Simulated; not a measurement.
# BeSe: a changed input and its effect

System: BeSe (P6₃/mmc, 4 atoms in the cell).
Method of run 1: DFT, PBE with spin-orbit coupling, plane waves, PAW.

The structure was built on a prototype by a generator. The geometry comes from this level: r2SCAN. Text and figures count atoms from 1; the logs count them from 0 in places.

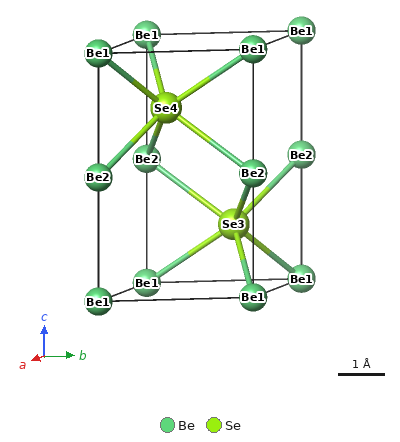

**Figure 1.** The structure (ball-and-stick view of the cell of the calculation, seen slightly off an axis; atoms are numbered from 1 in the order of the input). An atom can appear more than once, as a periodic image. Near neighbours in the periodic cell (some may lie outside the picture): Be has 6 Se at 2.46 Å; Se has 6 Be at 2.46 Å.

**Input, run 1**
```yaml
crystal:
  lattice:
    - [3.5145108736, 0.0, 0.0]
    - [-1.7572554368, 3.0436556984, 0.0]
    - [0.0, 0.0, 5.549545908]
  atoms:
    - { symbol: Be, position: [0.0, 0.0, 0.0] }
    - { symbol: Be, position: [0.0, 0.0, 0.5] }
    - { symbol: Se, position: [0.3333333333, 0.6666666667, 0.25] }
    - { symbol: Se, position: [0.6666666667, 0.3333333333, 0.75] }
kpoints:
  mp_grid: { grid: [12, 12, 6] }
  band_path:
    path:
      - [0.0, 0.0, 0.0]
      - [0.5, 0.0, 0.0]
      - [0.3333333333, 0.3333333333, 0.0]
      - [0.0, 0.0, 0.5]
      - [0.5, 0.0, 0.5]
      - [0.3333333333, 0.3333333333, 0.5]
    npoints: 1
hamiltonian:
  xc: pbe
scf:
  occupations: { method: fermi_dirac, width: 0.02 }
  n_extra_bands: 10
magnetization:
  noncollinear: true
  spin_orbit: true
output:
  forces: true
  stress: true
  eigenvalues: true
```

Command:
```bash
dft run input.yaml --threads 2 --pin off --max-ram 2211MiB --backend cpu --events-out ev --progress --plain --runs-dir out
```

Hardware: 2 threads of Arm Neoverse V1, 24 GiB of memory available, shared host.

**Output, shortened to warnings, some set-up lines, iterations and results (run 1)**
```
Basis set: ecut = 420 eV, 1141 PW (Γ), exchange–correlation on 48×48×80 points (8 copies of the dense FFT grid, shifted against one another)
Symmetry: 24 space group operations + 24 with time reversal
k-points: 76 of 864
Initial density: superposition of atomic densities (chi_scale 0.1, normalization cell, long waves kept (reshape's long-wave potential 0.00 eV rms))
[...]
SCF iter   1: F=—  HF=-11125.213980 eV  |F-HF|=—  |Δ(HF+E_count)|=         —  Δρ=2.41e-2  dr2=2.48e-1  dr2_m=0.00e0 (ungated)  ethr=3.10e-3  |M|=0.00e0 ∫|m|=0.00e0 μB  …
SCF iter   2: F=—  HF=-11125.202082 eV  |F-HF|=—  |Δ(HF+E_count)|=   1.19e-2  Δρ=1.83e-2  dr2=1.43e-1  dr2_m=0.00e0 (ungated)  ethr=6.90e-4  |M|=0.00e0 ∫|m|=0.00e0 μB  …
SCF iter   3: F=—  HF=-11125.196082 eV  |F-HF|=—  |Δ(HF+E_count)|=   6.00e-3  Δρ=2.94e-3  dr2=7.06e-3  dr2_m=0.00e0 (ungated)  ethr=3.96e-4  |M|=0.00e0 ∫|m|=0.00e0 μB  …
SCF iter   4: F=—  HF=-11125.194620 eV  |F-HF|=—  |Δ(HF+E_count)|=   1.46e-3  Δρ=1.14e-3  dr2=6.47e-4  dr2_m=0.00e0 (ungated)  ethr=1.96e-5  |M|=0.00e0 ∫|m|=0.00e0 μB  …
SCF iter   5: F=—  HF=-11125.195172 eV  |F-HF|=—  |Δ(HF+E_count)|=   5.53e-4  Δρ=2.72e-4  dr2=6.71e-5  dr2_m=0.00e0 (ungated)  ethr=1.80e-6  |M|=0.00e0 ∫|m|=0.00e0 μB  …
SCF iter   6: F=—  HF=-11125.195168 eV  |F-HF|=—  |Δ(HF+E_count)|=   4.30e-6  Δρ=8.03e-5  dr2=5.38e-6  dr2_m=0.00e0 (ungated)  ethr=1.86e-7  |M|=0.00e0 ∫|m|=0.00e0 μB  …
SCF iter   7: F=-11125.195170 eV  HF=-11125.195170 eV  |F-HF|=4.83e-8  |Δ(HF+E_count)|=   2.27e-6  Δρ=1.24e-5  dr2=5.15e-8  dr2_m=0.00e0 (ungated)  ethr=2.78e-10  |M|=0.00e0 …
SCF 1 converged in 7 iterations: F = -11125.195170 eV  dr2 = 5.15e-8
NSCF: frozen V_eff on 6 k-points
SCF converged after 7 iterations
Magnetization: |M| = 0.0000 μB,  M = (+0.0000, +0.0000, +0.0000) μB
Absolute magnetization: 0.0000 μB (∫|m|)
  site 0: m = (+0.0000, +0.0000, +0.0000) μB, |m| = 0.0000 μB  (R = 1.01 Å)
  site 1: m = (+0.0000, +0.0000, +0.0000) μB, |m| = 0.0000 μB  (R = 1.01 Å)
  site 2: m = (+0.0000, +0.0000, +0.0000) μB, |m| = 0.0000 μB  (R = 1.01 Å)
  site 3: m = (+0.0000, +0.0000, +0.0000) μB, |m| = 0.0000 μB  (R = 1.01 Å)
Free energy (F): -11125.195170 eV
Harris-Foulkes:  -11125.195170 eV  (|F-HF|=4.83e-8)
Internal energy: -11125.195170 eV  (E = F + TS)
E sigma→0 (E₀):  -11125.195170 eV
Entropy (-TS):   -0.000000 eV (-0.000 meV/atom)
Fermi energy:    10.062335 eV
--- Per-component energies (eV) ---
  E_band       = -693.019498
  E_kinetic    = 276.858425
  E_local      = -4680.968642  (includes V_loc(G=0)·N_el)
  E_nonlocal   = -1183.935439
  E_hartree    = 2348.657836
  E_xc         = -248.121671
  E_vxc        = -238.494152  (∫ρ·V_xc dr)
  E_paw        = -3941.447603  (= ΣΔE_a)
  E_vpaw       = 436.208230  (= ΣTr[D̂ρ^β])
  E_aug_tail   = -0.001135  (compensation charges beyond the density's cutoff)
  E_ewald      = -3696.236941
  E_smearing   = -0.000000  (= −TS)
  E_closure    = -0.000000  (closes the sum)
  Σ components = -11125.195170   (vs F -11125.195170, Δ=0.00e0)
--- Forces (eV/Å), atoms counted from 1 ---
  atom   1  Be    -0.00000000    -0.00000000    -0.00000000
  atom   2  Be    -0.00000000    -0.00000000    -0.00000000
  atom   3  Se     0.00000000     0.00000000     0.00000000
  atom   4  Se     0.00000000    -0.00000000    -0.00000000
  max |Σ_I F_I| component: 7.40e-17 eV/Å
--- Stress (GPa, compression-positive) ---
        0.350992      -0.000000      -0.000000
       -0.000000       0.350992       0.000000
       -0.000000       0.000000       0.021652
  P = ⅓ Tr σ = 0.2412 GPa (2.412 kbar)
```

For run 2 the input was changed thus:
```diff
-  mp_grid: { grid: [12, 12, 6] }
+  mp_grid: { grid: [6, 6, 4] }
-  xc: pbe
+  xc: hse06
-  forces: true
-  stress: true
```

What does this change do to the results?

The total energies belong to different methods, so their difference says nothing on which is more stable or more accurate. The gap on the mesh goes from 0.43 to 1.03 eV. The functional changes from PBE to HSE06. The SCF takes 14 iterations against 7. The irreducible k-points go from 76 to 21. On the same kind of shared host run 2 took about 16 times as long.

**Output, shortened to warnings, some set-up lines, iterations and results (run 2)**
```
Basis set: ecut = 420 eV, 1141 PW (Γ)
Symmetry: 24 space group operations + 24 with time reversal
k-points: 21 of 144
Initial density: superposition of atomic densities (chi_scale 0.1, normalization cell, long waves kept (reshape's long-wave potential 0.00 eV rms))
[...]
SCF iter   1: F=—  HF=-11125.195722 eV  |F-HF|=—  |Δ(HF+E_count)|=         —  Δρ=2.43e-2  dr2=2.48e-1  dr2_m=0.00e0 (ungated)  ethr=7.08e-4  |M|=0.00e0 ∫|m|=0.00e0 μB  …
SCF iter   2: F=—  HF=-11125.179574 eV  |F-HF|=—  |Δ(HF+E_count)|=   1.61e-2  Δρ=1.68e-2  dr2=1.04e-1  dr2_m=0.00e0 (ungated)  ethr=6.90e-4  |M|=0.00e0 ∫|m|=0.00e0 μB  …
SCF iter   3: F=—  HF=-11125.180051 eV  |F-HF|=—  |Δ(HF+E_count)|=   4.77e-4  Δρ=2.09e-3  dr2=1.80e-3  dr2_m=0.00e0 (ungated)  ethr=5.94e-6  |M|=0.00e0 ∫|m|=0.00e0 μB  …
SCF iter   4: F=—  HF=-11125.180231 eV  |F-HF|=—  |Δ(HF+E_count)|=   1.80e-4  Δρ=5.70e-4  dr2=8.86e-5  dr2_m=0.00e0 (ungated)  ethr=4.99e-6  |M|=0.00e0 ∫|m|=0.00e0 μB  …
SCF iter   5: F=-11125.180272 eV  HF=-11125.180272 eV  |F-HF|=1.83e-7  |Δ(HF+E_count)|=   4.08e-5  Δρ=5.80e-5  dr2=8.94e-7  dr2_m=0.00e0 (ungated)  ethr=2.46e-7  |M|=0.00e0 …
[... 7 lines ...]
SCF 2 stopped early in 6 iterations: F = -11126.643458 eV  dr2 = 6.60e-6
SCF iter   1: F=—  HF=-11126.643739 eV  |F-HF|=—  |Δ(HF+E_count)|=         —  Δρ=3.55e-5  dr2=6.18e-7  dr2_m=0.00e0 (ungated)  ethr=1.40e-6  |M|=0.00e0 ∫|m|=0.00e0 μB  …
SCF iter   2: F=—  HF=-11126.643739 eV  |F-HF|=—  |Δ(HF+E_count)|=   4.70e-7  Δρ=2.31e-5  dr2=1.87e-7  dr2_m=0.00e0 (ungated)  ethr=1.53e-9  |M|=0.00e0 ∫|m|=0.00e0 μB  …
SCF iter   3: F=-11126.643739 eV  HF=-11126.643739 eV  |F-HF|=3.04e-9  |Δ(HF+E_count)|=   2.15e-8  Δρ=4.83e-6  dr2=8.76e-8  dr2_m=0.00e0 (ungated)  ethr=1.34e-11  |M|=0.00e0 …
SCF 3 converged in 3 iterations: F = -11126.643739 eV  dr2 = 8.76e-8
hybrid outer 2: dexx = +5.069e-7 eV, tail = 1.92e-7 eV, Δε = 4.53e-3 eV (about 5.13e-4 eV left of the loop's levels)
NSCF: frozen V_eff on 6 k-points
hybrid SCF converged: 2 outer / 9 inner (+5 warm-up), last move |dexx| = 5.07e-7 eV, tail = 1.92e-7 eV
Magnetization: |M| = 0.0000 μB,  M = (+0.0000, +0.0000, +0.0000) μB
Absolute magnetization: 0.0000 μB (∫|m|)
  site 0: m = (+0.0000, +0.0000, +0.0000) μB, |m| = 0.0000 μB  (R = 1.01 Å)
  site 1: m = (+0.0000, +0.0000, +0.0000) μB, |m| = 0.0000 μB  (R = 1.01 Å)
  site 2: m = (+0.0000, +0.0000, +0.0000) μB, |m| = 0.0000 μB  (R = 1.01 Å)
  site 3: m = (+0.0000, +0.0000, +0.0000) μB, |m| = 0.0000 μB  (R = 1.01 Å)
Free energy (F): -11126.643739 eV
Frozen-core exchange: fock
Harris-Foulkes:  -11126.643739 eV  (|F-HF|=3.04e-9)
Internal energy: -11126.643739 eV  (E = F + TS)
E sigma→0 (E₀):  -11126.643739 eV
Fermi energy:    9.932695 eV
--- Per-component energies (eV) ---
  E_band       = -792.277897
  E_kinetic    = 275.279943
  E_local      = -4681.341565  (includes V_loc(G=0)·N_el)
  E_nonlocal   = -1185.833605
  E_hartree    = 2350.650676
  E_xc         = -200.496388
  E_vxc        = -192.223825  (∫ρ·V_xc dr)
  E_exx        = -141.858837  (= α·E_x^exact, valence–valence)
  E_paw        = -3844.650400  (= ΣΔE_a)
  E_vpaw       = 574.261911  (= ΣTr[D̂ρ^β])
  E_aug_tail   = -0.001140  (compensation charges beyond the density's cutoff)
  E_ewald      = -3696.236941
  E_core_change = -2.155482  (= ΣΔE_core)
  E_smearing   = -0.000000  (= −TS)
  E_closure    = -0.000000  (closes the sum)
  Σ components = -11126.643739   (vs F -11126.643739, Δ=0.00e0)
```

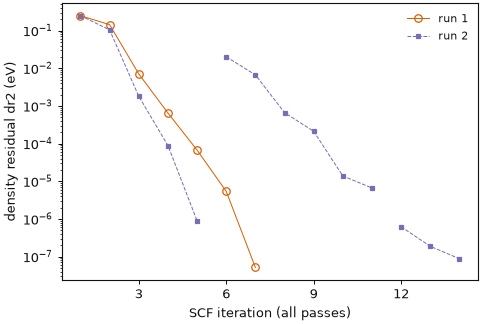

**Figure 2.** Convergence of the two runs: density residual dr2 against the SCF iteration. A break in a curve parts two SCF passes. Run 1 takes 7 iterations in all, and run 2 takes 14.

**The two runs side by side**

| quantity | run 1 | run 2 |
| --- | --- | --- |
| outcome | converged | converged |
| free energy per atom (eV) | −2781.2988 | −2781.6609 |
| gap on the mesh (eV) | 0.43 | 1.03 |
| net moment of the cell (μB) | 0.00 | 0.00 |
| absolute moment of the cell (μB) | 0.00 | 0.00 |
| pressure (GPa) | 0.24 | – |
| largest force (eV/Å) | 0.000 | – |
| SCF iterations | 7 | 14 |
| irreducible k-points | 76 | 21 |
| plane waves at Γ | 1141 | 1141 |
| wall time (shared host) | 26 s | 7.1 min |
